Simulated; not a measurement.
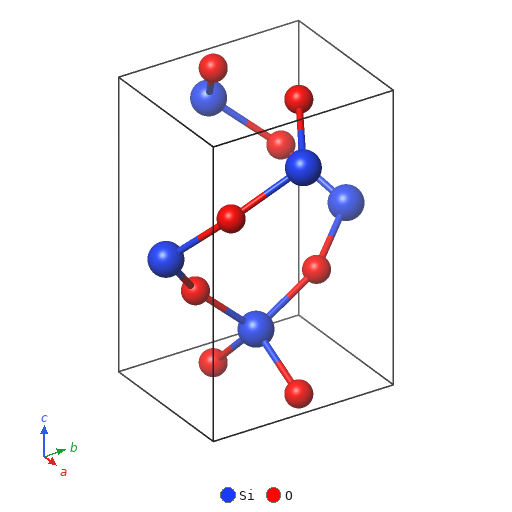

System: SiO₂, space group P6_422 (No. 181) (cell built by us, not taken from a database). The picture shows the cell.

Input of the run:
```
crystal:
  lattice:
    - [5.1055685197, 0.0, 0.0]
    - [-2.5527842598, 4.4215520388, 0.0]
    - [0.0, 0.0, 5.5852136011]
  atoms:
    - { symbol: Si, position: [0.0, 0.5, 0.8333333333] }
    - { symbol: Si, position: [0.5, 0.5, 0.1666666667] }
    - { symbol: Si, position: [0.5, 0.0, 0.5] }
    - { symbol: O, position: [0.7919722843, 0.5839445686, 0.0] }
    - { symbol: O, position: [0.2080277157, 0.4160554314, 0.0] }
    - { symbol: O, position: [0.7919722843, 0.2080277157, 0.6666666667] }
    - { symbol: O, position: [0.2080277157, 0.7919722843, 0.6666666667] }
    - { symbol: O, position: [0.4160554314, 0.2080277157, 0.3333333333] }
    - { symbol: O, position: [0.5839445686, 0.7919722843, 0.3333333333] }
basis:
  ecutwfc: 420
kpoints:
  mp_grid: { grid: [6, 6, 4] }
hamiltonian:
  xc: pbe
scf:
  occupations: { method: fixed }
output:
  eigenvalues: true
phonons:
  method: dfpt
  dielectric: true
  rigid_motions: translations
  eigenvectors: true
  qmesh: [2, 2, 1]
  temperatures: { t_max: 1000, t_step: 100 }
  qpath:
    path:
      - [[0.0, 0.0, 0.0], [0.5, 0.0, 0.0], [0.33333333, 0.33333333, 0.0], [0.0, 0.0, 0.0], [0.0, 0.0, 0.5], [0.5, 0.0, 0.5], [0.33333333, 0.33333333, 0.5], [0.0, 0.0, 0.5]]
      - [[0.5, 0.0, 0.5], [0.5, 0.0, 0.0]]
      - [[0.33333333, 0.33333333, 0.5], [0.33333333, 0.33333333, 0.0]]
    npoints: 8
```

Launched with:
```bash
dft run input.yaml --threads 1 --pin off --max-ram 2560MiB --backend cpu --events-out ev --progress --plain --runs-dir out
```

Calculation: harmonic phonon frequencies at the irreducible points of a q mesh with atoms at rest in the given cell, q in fractions of the reciprocal cell vectors, no long-range term at q = 0, imaginary frequencies are negative, the first points where there are many; plane waves with PAW datasets. Level: PBE, no spin polarisation.

| setting | value |
| --- | --- |
| wave cutoff | 420 eV |
| k mesh | 6×6×4 |
| occupations | fixed |
| pressure | 0 GPa |
| phonon method | linear response |
| q mesh | 2×2×1 |

What does the calculation give for the phonon frequencies at several wave vectors (in fractions of the reciprocal vectors of the given cell)?

Two modes are imaginary at (0 0 0) and (0 −0.5 0), the softest at 53.7i cm⁻¹, so the structure is dynamically unstable. The highest mode among the wave vectors computed lies at 1196.8 cm⁻¹, at (0 −0.5 0) (at the zone centre itself the field of polar modes is left out).

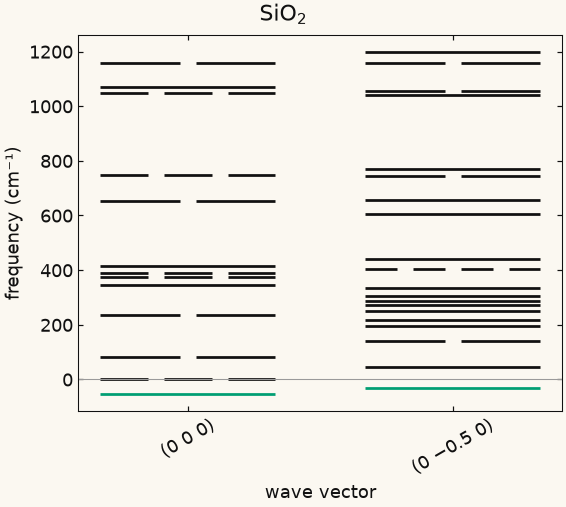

Imaginary frequencies are drawn as negative.

Limits of the calculation: vibrations at or below zero.

The PBE phonon run behind this needed 9.5 min of wall time on one thread of Intel Xeon Platinum 8259CL (Skylake/Cascade Lake), with a peak memory of 1.4 GiB. The host was shared, and the program was a development build.
